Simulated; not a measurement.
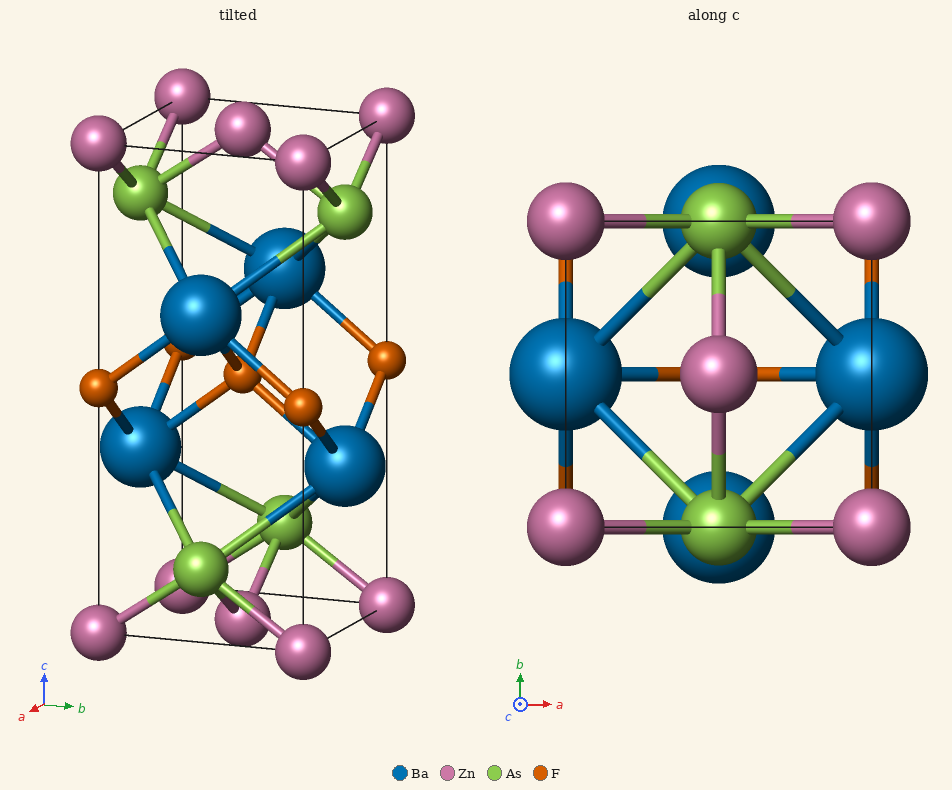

An orthographic ball-and-stick view of the structure, slightly off an axis and along the c axis. The box is the conventional unit cell; atoms on or close to its faces, edges and corners are drawn wherever they repeat. Cell: a = 4.23 Å, b = 4.23 Å, c = 9.61 Å, α = 90.00°, β = 90.00°, γ = 90.00°.

Provenance: a generated cell, made by putting these elements into a known structure type (the compound may or may not exist in this form); not relaxed. It was run through an electronic-structure code as a DFT input.

**Caption:**

This is BaZnAsF. Its lattice is primitive tetragonal, its space group P4/nmm (No. 129). Counting shared atoms by their share gives 2 Ba, 2 Zn, 2 As, 2 F, or 8 atoms. Each Ba atom is coordinated by four As and four F (about 3.5 Å to As, 2.7 Å to F). The Zn atoms are each bonded to four As in a tetrahedral arrangement at about 2.6 Å. Each As atom has four Ba and four Zn (about 3.5 Å to Ba, 2.6 Å to Zn) around it. The neighbours of F are four Ba in a tetrahedral arrangement at about 2.7 Å. With all bonds counted the structure is a three-dimensional framework. Leaving out the bonds to Ba, what remains is ZnAs layers parallel to (001).

The calculation used an electronic-structure code, DFT, PAW plane waves, r2SCAN, with plane waves up to 500 eV, k-grid 6×6×3, Methfessel-Paxton smearing of 0.036 eV, no spin polarisation.

**How large a gap does the method give, if there is one?**

A semiconductor at this level, with a gap of 0.51 eV on the k-mesh.

**What does a Bader analysis give?**

Ba +1.56 e; Zn +0.53 e; As -1.24 e; F -0.86 e.

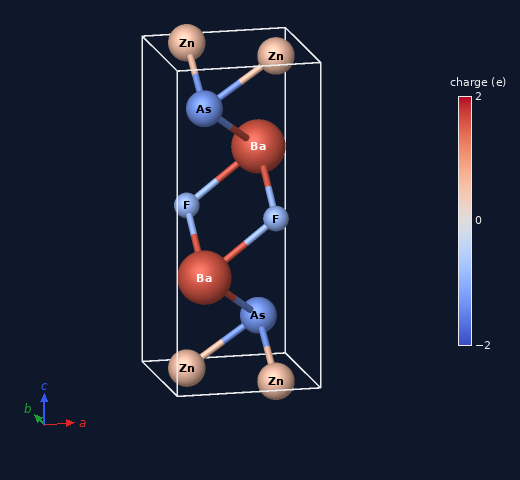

The atoms coloured by those charges. The run's cell of 8 atoms is drawn, so axes and origin can differ from the first picture.

**Is this an equilibrium geometry for the method given?**

No. The largest force is 0.38 eV/Å. The pressure is 0.1 GPa, close to zero.

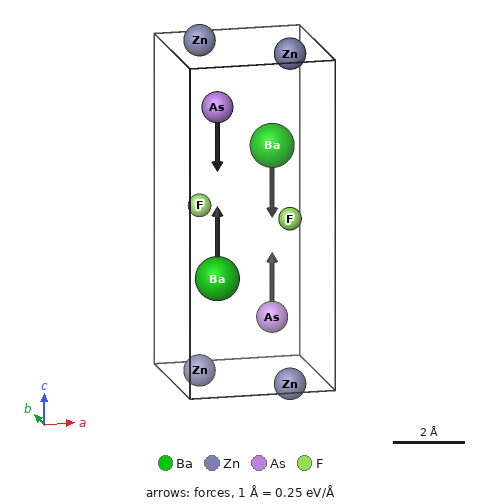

The forces as arrows. The run's cell of 8 atoms is drawn, so axes and origin can differ from the first picture.

The run behind this (8 atoms in its input) took 66 s (wall time) on one thread (processor not recorded). The program was a development build.
